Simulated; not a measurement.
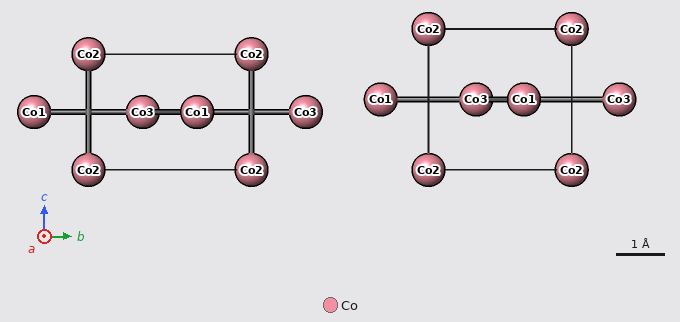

Two geometries of solid Co (built on the Hg_191 type) (coarse preliminary run), drawn at one scale. One is the start of a relaxation, the other its converged end. Style: ball-and-stick. Shown: the cell of the calculation, along the a axis.

Method: DFT PBE, scalar-relativistic, plane waves, PAW. (plane-wave cutoff 420 eV; k-point mesh 6 × 6 × 6; occupations gaussian; smearing width 0.1 eV; collinear spin; cell and atoms relaxed; force threshold 0.04 eV/Å; at most 70 steps)

Q: Which geometry has the lower energy?

A: The left one is the relaxed one. Case: Hg type (P6/mmm, No. 191). The energy falls by 2.025 eV per cell of the calculation in 8 accepted moves (10 points after the start). All forces vanish by symmetry, so only the cell relaxes. Pressure: 41.97 GPa at the start and −0.03 GPa at the end. At 2 points the geometry stayed and the basis and grid were re-selected for the new cell (energy shift of 92.0 meV per cell of the calculation at most each time). No atom moves by more than 0.005 Å relative to the cell. Cell: a = b 3.483 → 3.966 Å (+13.9 %), c 2.969 → 2.438 Å (−17.9 %). Volume +6.4 %. Some distances before and after: Co1–Co1 2.969 → 2.438 Å, Co1–Co3 2.011 → 2.290 Å, Co1–Co2 2.500 → 2.594 Å. The space group stays P6/mmm (No. 191). The run took roughly 50 core-seconds on a shared host.
